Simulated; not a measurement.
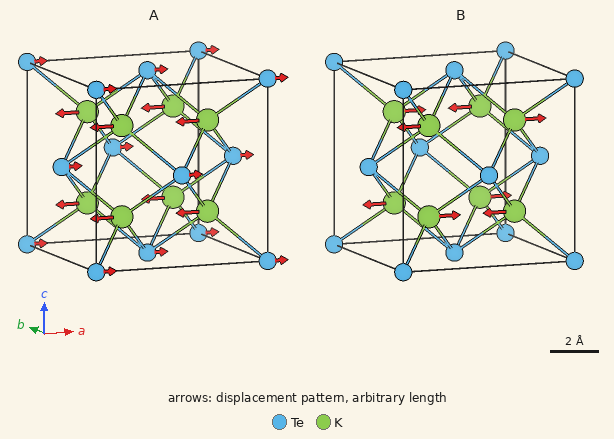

Modes of a crystal of K₂Te (a generated structure) at a fixed volume, space group Fm-3m (No. 225), at the zone centre (one member of each degenerate set). Displacements are drawn as red arrows; their common scale and sign are arbitrary. The picture is a ball-and-stick view of the conventional cell (4 times the calculation's cell), seen slightly off an axis. Lengths and directions refer to the drawn axes.

Computed with DFT LDA, scalar-relativistic, plane waves, PAW.

Frequencies are those without the non-analytic (LO–TO) term.

Q: Give the symmetry species and the selection rules of each.

A: A is T₁u, infrared-active by symmetry (132 cm⁻¹). B is T₂g, Raman-active by symmetry (131 cm⁻¹). The crystal has a centre of inversion, so no mode is both.

Timing: the LDA phonon run behind this needed 3 min on one thread (processor not recorded). Command: `dft run input.yaml --threads 1 --pin off --max-ram 1228MiB --backend cpu --events-out ev --progress --plain --runs-dir out`. The program was a development build.
